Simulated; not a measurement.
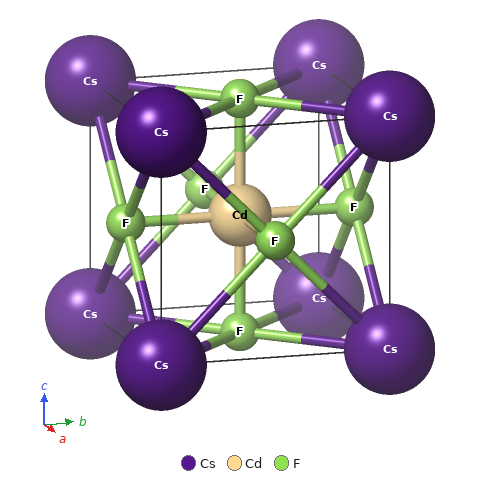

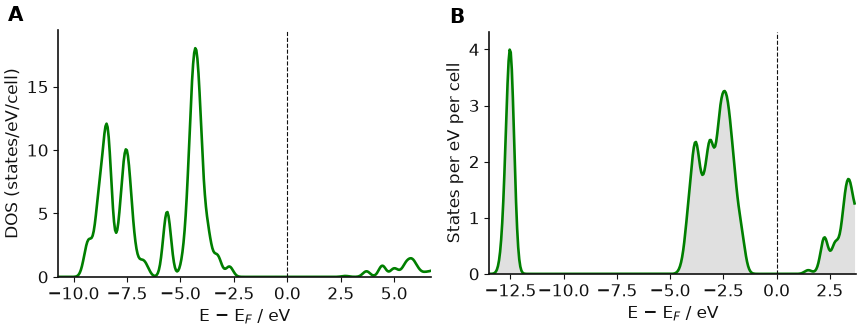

The first picture shows a structure, the second two computed total densities of states of different materials (energies from the Fermi level, put mid-gap where there is a gap; curves built from the levels of the k mesh are broadened by Gaussians of 0.3 to 0.4 eV). The structure was calculated with DFT, HSE06, plane waves, PAW, no spin polarisation.

Which plot belongs to the structure shown?

Answer. A. The structure is CsCdF₃, space group Pm-3m (No. 221), 5 atoms in the cell, cubic perovskite type, and the calculation gives a gap of 5.4 eV. The other plot: B is Li₂Se, space group Fm-3m, 3 atoms in the cell, antifluorite type (PBE, gap 3.0 eV).

Time and hardware: of two timed runs behind this (inputs of 3 to 5 atoms), the shorter took 0.75 s of wall time and the longer 54 s, on 4 threads of Arm Neoverse N1 or Intel Xeon at 2.7 GHz. The hosts were shared, so the times are rough. The program was a development build.
